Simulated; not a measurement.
## Run report: ZrN, phonon calculation (part 1 of 2)

- system: ZrN (Fm-3m, 2 atoms in the cell)
- method: DFT PBE, scalar-relativistic, plane waves, PAW, no spin polarisation

It belongs to a series of runs on one base structure; here: electron-phonon coupling, resistivity and closed forms of Tc.

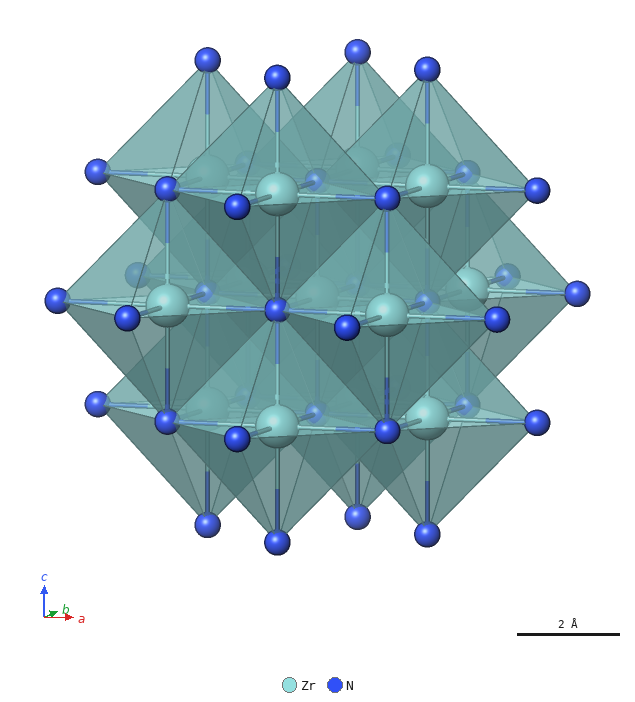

Figure 1. The structure (polyhedral view of the cell 4 times as large as that of the calculation, set on its symmetry axes, seen slightly off an axis; polyhedra are completed across the faces of the cell).

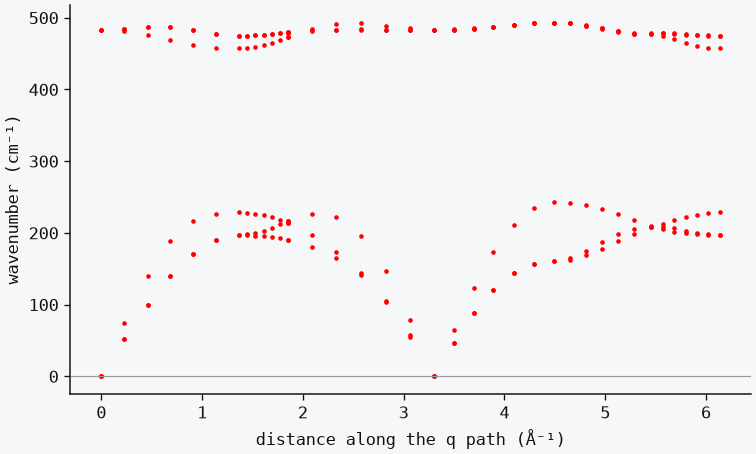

Figure 2. Phonon frequencies along the path of the input (imaginary ones negative). The highest is 493 cm⁻¹; no branch is clearly imaginary on this path.

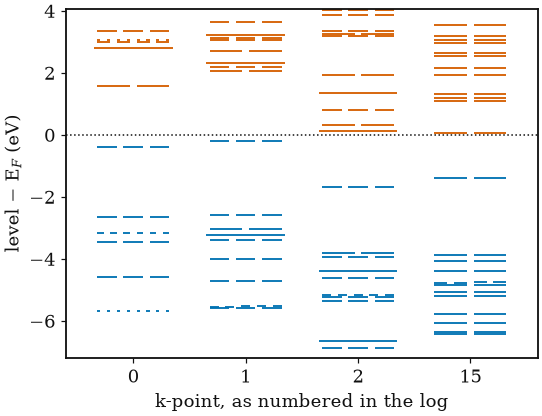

Figure 3. Kohn–Sham levels near the Fermi level (dotted) at the few k-points that the log prints; levels within 0.02 eV of each other stand side by side. The system is metallic on the full mesh.

These pictures come from the run below.

## The input
```yaml
crystal:
  lattice:
    - [0.0, 2.2970885462, 2.2970885462]
    - [2.2970885462, 0.0, 2.2970885462]
    - [2.2970885462, 2.2970885462, 0.0]
  atoms:
    - { symbol: Zr, position: [0.5, 0.5, 0.5] }
    - { symbol: "N", position: [0.0, 0.0, 0.0] }
basis:
  ecutwfc: 420
  ecutrho_ratio: 4
kpoints:
  mp_grid: { grid: [12, 12, 12] }
hamiltonian:
  xc: pbe
scf:
  occupations: { method: methfessel_paxton, width: 0.2 }
output: {}
phonons:
  supercell: [2, 2, 2]
  qpath:
    path:
      - [[0.0, 0.0, 0.0], [0.5, 0.0, 0.5], [0.625, 0.25, 0.625]]
      - [[0.375, 0.375, 0.75], [0.0, 0.0, 0.0], [0.5, 0.5, 0.5], [0.5, 0.25, 0.75], [0.5, 0.0, 0.5]]
    npoints: 6
  electrical_resistivity: { mesh: [24, 24, 24], temperatures: [50, 100, 200, 300, 500] }
  superconductivity: { mesh: [24, 24, 24], eliashberg_equations: false }
```

Launched with:
```bash
dft run input.yaml --threads 8 --pin off --max-ram 15360MiB --backend cpu --events-out ev --progress --plain --runs-dir out
```

## What the program printed
```
Engine: dft, aarch64-unknown-linux-gnu
Pseudopotentials: kind: paw
Pseudopotential: Zr, paw, valence charge 12, recommended cutoff 420 eV (normal), Zr.paw
Pseudopotential: N, paw, valence charge 5, recommended cutoff 420 eV (normal), N.paw
Functional definition: PBE
  parameter kappa = 0.804
  parameter beta = 0.06672455060314922
  exchange = pbe_x(kappa = kappa, mu = beta*pi^2/3)
  correlation = pbe_c(beta = beta)
Crystal: 16 atoms, lattice volume = 193.934 Å³
Basis set: ecut = 420 eV, 3767 PW (Γ), exchange–correlation on 90×90×90 points (8 copies of the dense FFT grid, shifted against one another)
Bands: 104, of which v1, the nominal top of the filled ones, is band 68 counted from 1 (67 counted from 0)
Symmetry: 384 space group operations
k-points: 16 of 216
Non-local potential: Zr, projectors of the file, l = 0: 3, l = 1: 2, l = 2: 2, l = 3: 2
Non-local potential: N, projectors of the file, l = 0: 2, l = 1: 2, l = 2: 1
PAW form: soft (Blöchl's): semilocal exchange-correlation on the pseudo side does not see the compensation charge
PAW one-centre angular grid: Zr, 590 points (default); XC on 64 Gauss nodes
PAW one-centre angular grid: N, 110 points (default); XC on 64 Gauss nodes
Initial density: handed on by an earlier stage of this run
Initial wavefunctions: those handed on with the density
Functional: x = pbe(κ = 0.804, μ = 0.2195149727645171), c = pbe(β = 0.06672455060314922)
SCF iter   1: F=—  HF=-36570.536422 eV  |F-HF|=—  |Δ(HF+E_count)|=         —  Δρ=8.72e-8  dr2=3.72e-12  ethr=1.00e-12  ⟨swp⟩=3.0  Hψ=3957  notcnv=0
preconditioner: auto → Resta (q_TF=auto, 2.572 Å⁻¹)  ε∞=3.4  [insulator: Δε(μ)=0.160 eV  Ē_g=18.777 eV  σ=0.200 eV  W_gap=0.61  n_scr=58 (ndim 8)  ℏωp=29.2 eV  f_vac=0.000  D(μ)=2.13/eV (n_scr^D=14)  ε∞_Penn≈3.4]
SCF iter   2: F=-36570.536422 eV  HF=-36570.536422 eV  |F-HF|=0.00e0  |Δ(HF+E_count)|=  1.46e-11  S|Δr|=    0.00e0  Δρ=4.92e-8  dr2=1.14e-12  ethr=1.00e-12  ⟨swp⟩=2.3  Hψ=2837  notcnv=0
SCF 1 converged in 2 iterations: F = -36570.536422 eV  dr2 = 1.14e-12
  greatest PAW one-centre occupation: 0.995 electrons in one spin orbital (limit 2), on the Zr atom at site 14 (counted from 0), in its partial waves of l = 0
phonons: the bands overlap, so this run is a metal and interpolates without the dipole-dipole term. If the crystal is really an insulator or semiconductor, its LO-TO splitting is missing
Symmetry: 8 space group operations
k-points: 30 of 216 (time reversal used)
iter 1 solved again at ethr=7.31e-9 eV; its pass at ethr=3.10e-3 eV (dr2=9.95e-6 eV) is discarded
SCF iter   1: F=—  HF=-36570.536387 eV  |F-HF|=—  |Δ(HF+E_count)|=         —  Δρ=6.56e-5  dr2=9.76e-6  ethr=7.31e-9  ⟨swp⟩=2.9  Hψ=9886  notcnv=0  defer=33
preconditioner: auto → Resta (q_TF=auto, 2.572 Å⁻¹)  ε∞=3.4  [insulator: Δε(μ)=0.160 eV  Ē_g=18.778 eV  σ=0.200 eV  W_gap=0.61  n_scr=58 (ndim 8)  ℏωp=29.2 eV  f_vac=0.000  D(μ)=2.13/eV (n_scr^D=14)  ε∞_Penn≈3.4]
SCF iter   2: F=—  HF=-36570.536385 eV  |F-HF|=—  |Δ(HF+E_count)|=   1.39e-6  S|Δr|=    0.00e0  Δρ=3.75e-5  dr2=2.90e-6  ethr=7.18e-9  ⟨swp⟩=1.4  Hψ=2402  notcnv=0  defer=33
SCF iter   3: F=—  HF=-36570.536385 eV  |F-HF|=—  |Δ(HF+E_count)|=   4.42e-7  S|Δr|=    0.00e0  Δρ=4.15e-6  dr2=1.53e-8  ethr=2.13e-9  ⟨swp⟩=2.0  Hψ=3325  notcnv=0  defer=33
SCF iter   4: F=—  HF=-36570.536385 eV  |F-HF|=—  |Δ(HF+E_count)|=   4.61e-9  S|Δr|=    0.00e0  Δρ=3.77e-7  dr2=1.44e-10  ethr=1.12e-11  ⟨swp⟩=2.1  Hψ=3760  notcnv=0  defer=33
SCF iter   5: F=—  HF=-36570.536385 eV  |F-HF|=—  |Δ(HF+E_count)|=  8.00e-11  S|Δr|=    0.00e0  Δρ=8.39e-8  dr2=8.72e-12  ethr=1.00e-12  ⟨swp⟩=5.4  Hψ=11492  notcnv=0
SCF iter   6: F=-36570.536385 eV  HF=-36570.536385 eV  |F-HF|=1.46e-11  |Δ(HF+E_count)|=  7.28e-12  S|Δr|=    0.00e0  Δρ=1.29e-8  dr2=2.69e-13  ethr=1.00e-12  ⟨swp⟩=4.1  Hψ=9416  notcnv=0
SCF 2 converged in 6 iterations: F = -36570.536385 eV  dr2 = 2.69e-13
  greatest PAW one-centre occupation: 0.995 electrons in one spin orbital (limit 2), on the Zr atom at site 6 (counted from 0), in its partial waves of l = 0
iter 1 solved again at ethr=3.47e-8 eV; its pass at ethr=3.10e-3 eV (dr2=4.72e-5 eV) is discarded
SCF iter   1: F=—  HF=-36570.536159 eV  |F-HF|=—  |Δ(HF+E_count)|=         —  Δρ=1.11e-4  dr2=4.95e-5  ethr=3.47e-8  ⟨swp⟩=2.5  Hψ=10633  notcnv=0  defer=33
preconditioner: auto → Resta (q_TF=auto, 2.572 Å⁻¹)  ε∞=3.4  [insulator: Δε(μ)=0.159 eV  Ē_g=18.778 eV  σ=0.200 eV  W_gap=0.61  n_scr=58 (ndim 8)  ℏωp=29.2 eV  f_vac=0.000  D(μ)=2.13/eV (n_scr^D=14)  ε∞_Penn≈3.4]
SCF iter   2: F=—  HF=-36570.536150 eV  |F-HF|=—  |Δ(HF+E_count)|=   9.16e-6  S|Δr|=    0.00e0  Δρ=5.00e-5  dr2=9.20e-6  ethr=3.47e-8  ⟨swp⟩=2.1  Hψ=3074  notcnv=0  defer=33
SCF iter   3: F=—  HF=-36570.536379 eV  |F-HF|=—  |Δ(HF+E_count)|=   2.29e-4  S|Δr|=    0.00e0  Δρ=6.81e-6  dr2=1.84e-7  ethr=6.77e-9  ⟨swp⟩=2.0  Hψ=3144  notcnv=0  defer=33
SCF iter   4: F=—  HF=-36570.536379 eV  |F-HF|=—  |Δ(HF+E_count)|=   6.74e-8  S|Δr|=    0.00e0  Δρ=1.47e-6  dr2=3.45e-9  ethr=1.35e-10  ⟨swp⟩=2.0  Hψ=3149  notcnv=0  defer=33
SCF iter   5: F=—  HF=-36570.536379 eV  |F-HF|=—  |Δ(HF+E_count)|=  3.93e-10  S|Δr|=    0.00e0  Δρ=3.88e-7  dr2=1.81e-10  ethr=2.54e-12  ⟨swp⟩=2.1  Hψ=4158  notcnv=0  defer=33
SCF iter   6: F=-36570.536379 eV  HF=-36570.536379 eV  |F-HF|=7.28e-12  |Δ(HF+E_count)|=  7.28e-12  S|Δr|=    0.00e0  Δρ=5.47e-8  dr2=3.23e-12  ethr=1.00e-12  ⟨swp⟩=4.1  Hψ=11565  notcnv=0
SCF 3 converged in 6 iterations: F = -36570.536379 eV  dr2 = 3.23e-12
  greatest PAW one-centre occupation: 0.995 electrons in one spin orbital (limit 2), on the Zr atom at site 0 (counted from 0), in its partial waves of l = 0
Crystal: 2 atoms, lattice volume = 24.242 Å³
Basis set: ecut = 420 eV, 459 PW (Γ), exchange–correlation on 48×48×48 points (8 copies of the dense FFT grid, shifted against one another)
Bands: 13, of which v1, the nominal top of the filled ones, is band 9 counted from 1 (8 counted from 0)
Symmetry: 48 space group operations
k-points: 72 of 1728
Initial density: superposition of atomic densities (neutral atoms: chi_scale 0, normalization atom), corrected by the library's trained network
Initial wavefunctions: pseudopotential atomic-orbital guess
SCF iter   1: F=—  HF=-4571.317383 eV  |F-HF|=—  |Δ(HF+E_count)|=         —  Δρ=1.13e-3  dr2=3.38e-4  ethr=1.77e-3  ⟨swp⟩=5.0  Hψ=4517  notcnv=0
preconditioner: auto → none  [insulator: Δε(μ)=0.159 eV  Ē_g=18.820 eV  σ=0.200 eV  W_gap=0.61  n_scr=8 (ndim 8)  ℏωp=29.2 eV  f_vac=0.000  D(μ)=0.27/eV (n_scr^D=0)  ε∞_Penn≈3.4]
SCF iter   2: F=—  HF=-4571.317032 eV  |F-HF|=—  |Δ(HF+E_count)|=   3.51e-4  S|Δr|=    0.00e0  Δρ=4.77e-4  dr2=4.83e-5  ethr=1.99e-6  ⟨swp⟩=2.0  Hψ=1982  notcnv=0
SCF iter   3: F=—  HF=-4571.317052 eV  |F-HF|=—  |Δ(HF+E_count)|=   1.97e-5  S|Δr|=    0.00e0  Δρ=1.13e-4  dr2=2.09e-6  ethr=2.84e-7  ⟨swp⟩=2.3  Hψ=1365  notcnv=0
SCF iter   4: F=—  HF=-4571.317053 eV  |F-HF|=—  |Δ(HF+E_count)|=   8.99e-7  S|Δr|=    0.00e0  Δρ=2.26e-5  dr2=5.76e-8  ethr=1.23e-8  ⟨swp⟩=2.5  Hψ=1538  notcnv=0
SCF iter   5: F=—  HF=-4571.317053 eV  |F-HF|=—  |Δ(HF+E_count)|=   6.47e-8  S|Δr|=    0.00e0  Δρ=2.88e-6  dr2=7.21e-10  ethr=3.39e-10  ⟨swp⟩=2.4  Hψ=1510  notcnv=0
SCF iter   6: F=-4571.317053 eV  HF=-4571.317053 eV  |F-HF|=2.73e-12  |Δ(HF+E_count)|=  8.51e-10  S|Δr|=    0.00e0  Δρ=2.14e-7  dr2=3.34e-12  ethr=1.00e-12  ⟨swp⟩=3.0  Hψ=2440  notcnv=0
SCF 4 converged in 6 iterations: F = -4571.317053 eV  dr2 = 3.34e-12
NSCF: frozen V_eff on 413 k-points
SCF converged after 2 iterations
Stability not checked: this state was not tested for a lower state beside it, because cold or Methfessel-Paxton smearing, or corrected tetrahedra, fill the levels in a way that the test cannot read (fill_not_monotonic; see scf.lower_state_search)
Free energy (F): -36570.536422 eV
Harris-Foulkes:  -36570.536422 eV  (|F-HF|=0.00e0)
Internal energy: -36570.566540 eV  (E = F + TS)
E sigma→0 (E₀):  -36570.543951 eV
Entropy (-TS):   0.030119 eV (1.882 meV/atom)
Fermi energy:    17.574350 eV
Step filling:    the computed levels leave a gap of 0.1597 eV = 0.8 smearing widths at the electron count; against every level under it full and every level over it empty, smearing changes F+E_penalty+E_count by +12.923 meV and its σ→0 estimate by +5.393 meV
--- Per-component energies (eV) ---
  E_band       = -223.109901
  E_kinetic    = 3737.189023
  E_local      = -5010.421672  (includes V_loc(G=0)·N_el)
  E_nonlocal   = 985.135945
  E_hartree    = 1508.026180
  E_xc         = -1793.391505
  E_vxc        = -2164.964631  (∫ρ·V_xc dr)
  E_paw        = -24643.204682  (= ΣΔE_a)
  E_vpaw       = -786.101826  (= ΣTr[D̂ρ^β])
  E_aug_tail   = 0.000944  (compensation charges beyond the density's cutoff)
  E_ewald      = -11353.900773
  E_smearing   = 0.030119  (= −TS)
  E_closure    = 0.000000  (closes the sum)
  Σ components = -36570.536422   (vs F -36570.536422, Δ=0.00e0)
--- Forces (eV/Å), atoms counted from 1 ---
  atom   1  Zr     0.00000000    -0.00000000     0.00000000
  atom   2  N      0.00000000    -0.00000000    -0.00000000
  atom   3  Zr     0.00000000    -0.00000000    -0.00000000
  atom   4  N      0.00000000    -0.00000000     0.00000000
  atom   5  Zr     0.00000000    -0.00000000    -0.00000000
  atom   6  N      0.00000000    -0.00000000     0.00000000
  atom   7  Zr     0.00000000    -0.00000000     0.00000000
  atom   8  N      0.00000000    -0.00000000     0.00000000
  atom   9  Zr    -0.00000000    -0.00000000     0.00000000
  atom  10  N      0.00000000    -0.00000000    -0.00000000
  atom  11  Zr    -0.00000000     0.00000000    -0.00000000
  atom  12  N      0.00000000    -0.00000000    -0.00000000
  atom  13  Zr     0.00000000     0.00000000     0.00000000
  atom  14  N      0.00000000    -0.00000000    -0.00000000
  atom  15  Zr    -0.00000000    -0.00000000    -0.00000000
  atom  16  N      0.00000000    -0.00000000     0.00000000
  max |Σ_I F_I| component: 2.28e-28 eV/Å
--- Band table (eV; the first three rows and the last of 16) ---
```

Timing: the PBE phonon run behind this needed 42 s on 8 threads of Arm Neoverse V1, with a peak memory of 1.4 GiB. The host was shared, and the program was a development build.
